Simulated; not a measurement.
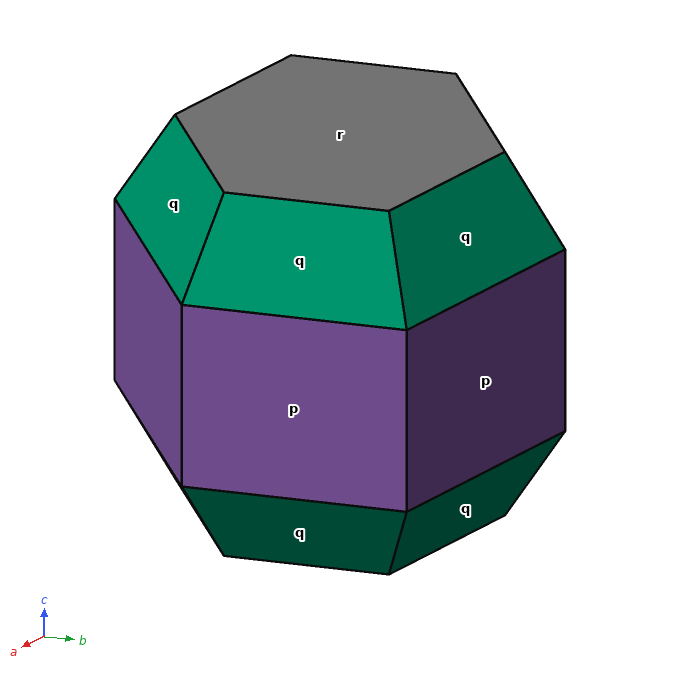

The shape was computed with the Donnay–Harker form of the Bravais–Friedel law: planes with larger spacing d grow more slowly and so show as larger faces; centring, glide planes and screw axes halve or divide d. Faces of one form share a colour. Cell of LuBi: space group P6_3/mmc (No. 194), a = 4.333 Å, b = 4.333 Å, c = 7.259 Å, α = 90.00°, β = 90.00°, γ = 120.00°. Source: coordinates from a relaxation with DFT PBEsol, scalar-relativistic, plane waves, PAW; the starting structure was generated, so it need not be a known form of this composition. Forms under 0.4 % of the area are left out.

> Which form is which colour?

purple (p): {100} (d = 3.75 Å, 40 % of the area); teal (q): {101} (d = 3.33 Å, 39 % of the area); grey (r): {002} (d = 3.63 Å, 21 % of the area).

Timing: the PBEsol cell relaxation behind this (4 atoms in its input) took 94 s of wall time on 4 threads (processor not recorded). The program was a development build.
